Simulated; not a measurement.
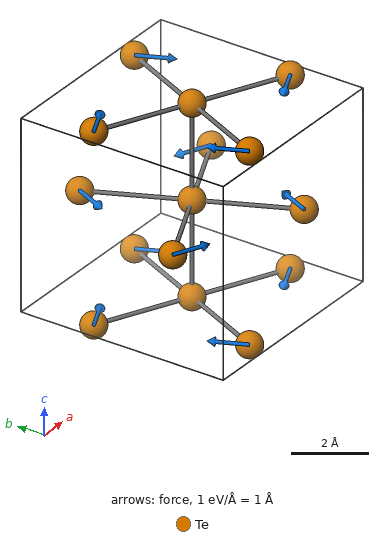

Starting geometry of crystalline Te (a generated structure, set up in P4/mcc) (coarse preliminary run) with the computed forces as blue arrows. Style: ball-and-stick. Shown: the cell of the calculation, from a free direction.

Computed with DFT PBE, scalar-relativistic, plane waves, PAW. Settings: plane-wave cutoff 420 eV; k-point mesh 4 × 4 × 4; occupations gaussian; smearing width 0.1 eV; no spin polarisation; cell and atoms relaxed; force threshold 0.04 eV/Å; at most 70 steps.

> Is this structure relaxed? If not, where do the atoms go?

It isn't relaxed: the largest force vector, on Te atoms, is 1.15 eV/Å. The atoms end up moving mostly along the starting forces (cosine between the two patterns 0.92). The energy falls by 574 meV per atom in 6 accepted moves (7 points after the start). The largest force component goes from 1 to 0.0056 eV/Å. Pressure: 29.01 GPa at the start and 0.19 GPa at the end. The SCF was repeated once at an unchanged geometry on a basis and grid sized afresh for the cell, which shifted the energy by 2.7 meV per atom at most. The largest moves relative to the cell, 0.070 Å, are those of Te atoms. The drawn cell changes as follows: a = b 6.411 → 7.094 Å (+10.6 %), c 5.785 → 6.265 Å (+8.3 %); the volume changes by +32.6 %. Near-neighbour distances that change, for instance: Te–Te 2.704 → 3.053 Å, Te–Te 2.857 → 3.185 Å, Te–Te 3.069 → 3.382 Å, Te–Te 2.970 → 3.224 Å. Bond angles that change, for instance: Te–Te–Te 141.0° → 135.7°, Te–Te–Te 172.0° → 176.1°, Te–Te–Te 98.0° → 93.9°. The space group stays P4/mcc (No. 124). Cost: 3.5 min on 1 thread of Arm Neoverse V1, on a shared host, peak memory 0.71 GiB.
